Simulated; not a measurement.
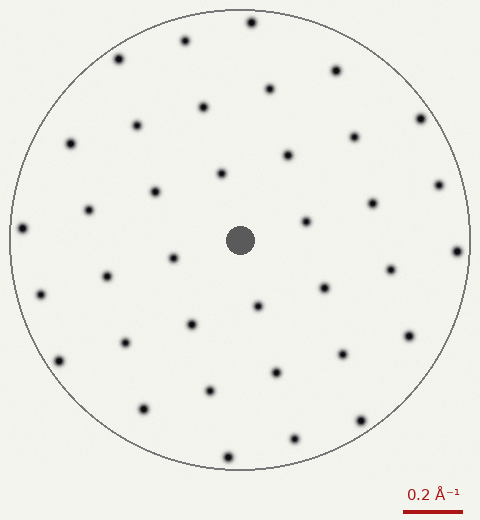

Simulated LEED pattern at 140 eV and normal incidence, from the upper face of a slab model. Spot positions follow from the surface net; brightness is a rough single-scattering estimate from the outer layers, good only for telling present from absent.

Question: What surface net do the spots show?

Answer: The spots form a square reciprocal net with shortest vectors 0.235 and 0.235 Å⁻¹ at 90.0°. The primitive real-space mesh has edges 4.25 and 4.25 Å at 90.0° (or its supplement) and area 18.0 Å².

The slab has composition PbS (4 atoms a cell, 2.8 Å thick). Structure: the end point of a relaxation with DFT PBE, scalar-relativistic, plane waves, PAW; the starting structure was generated, so it need not be a known form of this composition.

```xyz
4
Lattice="4.2466 0.0000 0.0000 0.0000 4.2466 0.0000 0.0000 0.0000 30.9134" Properties=species:S:1:pos:R:3 pbc="T T T"
Pb    0.0000    2.1233    7.5928
Pb    2.1233    0.0000   10.4072
S     0.0000    2.1233   10.2850
S     2.1233    0.0000    7.7150
```

Question: Which atoms form the outermost layer?

Answer: The highest atoms of the upper face (within 0.6 Å of the top) are Pb, S; the spot positions alone do not show this.

Cost: the PBE cell relaxation behind this (4 atoms in its input) took 78 s on one thread of Intel Xeon Platinum 8259CL (Skylake/Cascade Lake), with a peak memory of 0.65 GiB. Launch command: `dft run input.yaml --threads 1 --pin off --max-ram 2048MiB --backend cpu --events-out ev --progress --plain --runs-dir out`. The host was shared with other jobs. The program was a development build.
